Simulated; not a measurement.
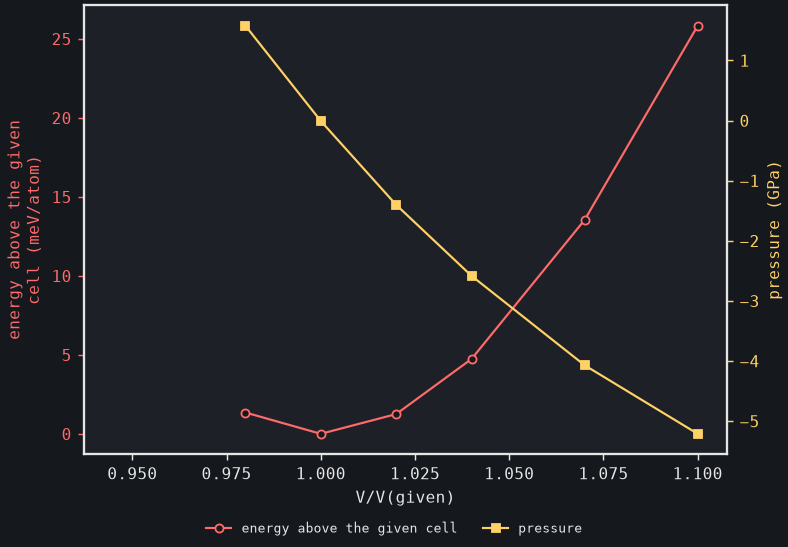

Plotted: energy above the given cell and pressure against V/V(given) for ZrC, space group P4/nmm (No. 129) (cell built by us, not taken from a database).

Cell as given: a = 4.243 Å, b = 4.243 Å, c = 3.112 Å, α = 90.00°, β = 90.00°, γ = 90.00°; 4 atoms.

Method: plane-wave density functional theory, PAW datasets, Gaussian smearing 0.05 eV: equation of state, the given cell scaled in volume with shape and atoms relaxed at each volume (as far as symmetry leaves them free); third-order Birch-Murnaghan fit. Level: PBE, no spin polarisation.

- PAW set: soft_2
- wave cutoff: 420 eV
- k mesh: 8×8×12

V(given) is 14.01 Å³/atom.

The points at V/V(given) 0.945 and 0.960 are left out of the plot. What values does the calculation give there?

```json
{"V/V(given)": "0.945", "energy above the given cell (meV/atom)": "11.15", "pressure (GPa)": "5.0"}
{"V/V(given)": "0.960", "energy above the given cell (meV/atom)": "5.69", "pressure (GPa)": "3.4"}
```

Wall times with 4 atoms in the input, where recorded: PBE fixed-volume relaxation (7 runs), 18 to 20 s each; PBE single point, 30 s. They ran on 2 threads of Arm Neoverse V2. The times give a sense of scale, and aren't a controlled comparison. The hosts were shared, so the times are rough. The program was a development build.
